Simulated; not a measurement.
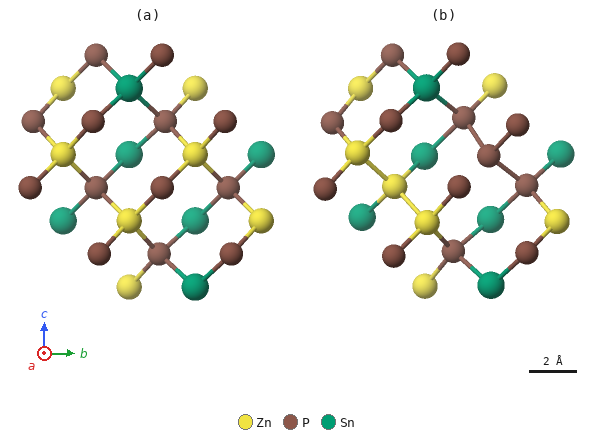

Left: perfect ZnSnP₂. Right: the same region with a pair of point defects, after relaxing the atoms in a supercell of 64 sites. The picture is a ball-and-stick view of the atoms within 6.0 Å of one point, in a slice 5.0 Å thick across the line of sight, seen along the a axis.

Theory: DFT, PBEsol, PAW, plane waves. Set-up: plane-wave cutoff 420 eV; k-point mesh 1 × 1 × 1; mesh shifted by (0.25, 0.25, 0.25); no spin polarisation. Fermi-Dirac smearing of 0.01 eV. The axes drawn are those of the host's conventional cell.

> What kind of defect was made?

A phosphorus atom is replaced by zinc and a zinc atom is replaced by phosphorus, the two sites 4.6 Å apart.

The charge state of the cell is 0.

> How does the lattice respond?

In the host the P atom has 2 Zn at 2.36 Å, 2 Sn at 2.52 Å; the Zn atom ends with 2 Zn at 2.44 to 2.46 Å, 2 Sn at 2.56 to 2.59 Å. In the host the Zn atom has 4 P at 2.36 Å; the P atom ends with 4 P at 2.31 to 2.51 Å. Of the host's atoms, a zinc atom moves furthest from its site, by 0.36 Å. The Zn atom itself moves about 0.34 Å from where it was put, the exact value depending on how a shift of the host is counted. The P atom itself moves about 0.29 Å from where it was put, the exact value depending on how a shift of the host is counted.

Cost: the run behind this (64 atoms in its input, 3 SCF iterations) took 14 s of wall time on one NVIDIA GB300 GPU, with 8 threads of Arm Neoverse V2. Launch command: `dft run in.yaml --threads 8 --pin off --max-ram 118750MiB --runs-dir r --events-out ev --progress --plain --backend cuda --devices 0,`. The machine was shared with other jobs. The program was a development build.
